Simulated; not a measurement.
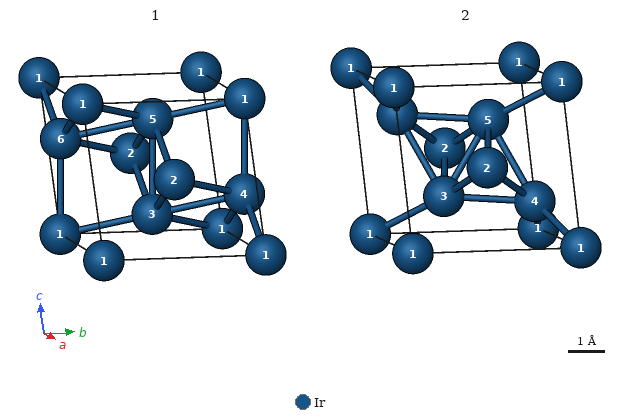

Two geometries of crystalline Ir (built on the Hg_14 type) (coarse preliminary run), drawn at one scale. One is the start of a relaxation, the other its converged end. Style: ball-and-stick. Shown: the cell of the calculation, slightly off an axis.

Theory: DFT PBE, scalar-relativistic, plane waves, PAW. Settings: plane-wave cutoff 420 eV; k-point mesh 4 × 4 × 4; occupations gaussian; smearing width 0.1 eV; no spin polarisation; cell and atoms relaxed; force threshold 0.04 eV/Å; at most 70 steps.

Q: Which geometry has the lower energy?

A: Structure 1 is the relaxed one. Case: Hg type (P2_1/c, No. 14). The energy falls by 3.459 eV per cell of the calculation in 10 accepted moves (12 points after the start). Largest force component: 1.6 eV/Å at the start, 0.0014 eV/Å at the end. Pressure: 12.10 GPa at the start and 0.02 GPa at the end. The line search rejected the trial step at point 7 of the run, counted from 0. The SCF was repeated once at an unchanged geometry on a basis and grid sized afresh for the cell, which shifted the energy by 5.9 meV per cell of the calculation at most. The largest moves relative to the cell, 0.80 Å, are those of Ir3, Ir4, Ir5 and Ir6. Ir3 goes along [−2 3 −2]. The drawn cell changes as follows: a 4.528 → 4.639 Å (+2.5 %), b 4.921 → 4.745 Å (−3.6 %), c 4.916 → 4.748 Å (−3.4 %), β 114.4° → 120.8°; the volume changes by −10.0 %. Some distances before and after: Ir3–Ir5 3.901 → 2.658 Å, Ir1–Ir3 3.640 → 2.719 Å, Ir1–Ir4 3.513 → 2.721 Å, Ir3–Ir6 2.686 → 3.356 Å. New near contacts form: Ir1–Ir3 (3.64 → 2.72 Å), Ir1–Ir4 (3.51 → 2.72 Å), Ir1–Ir5 (3.64 → 2.72 Å), Ir1–Ir6 (3.51 → 2.72 Å). Among the angles between lasting bonds that change: Ir4–Ir3–Ir5 126.5° → 76.2°, Ir1–Ir3–Ir4 143.0° → 180.0°, Ir2–Ir3–Ir4 92.4° → 60.8°. The space group (tolerance 0.01 Å) goes from P2_1/c (No. 14) to I4/mmm (No. 139). The run took about 100 core-seconds on a shared host.
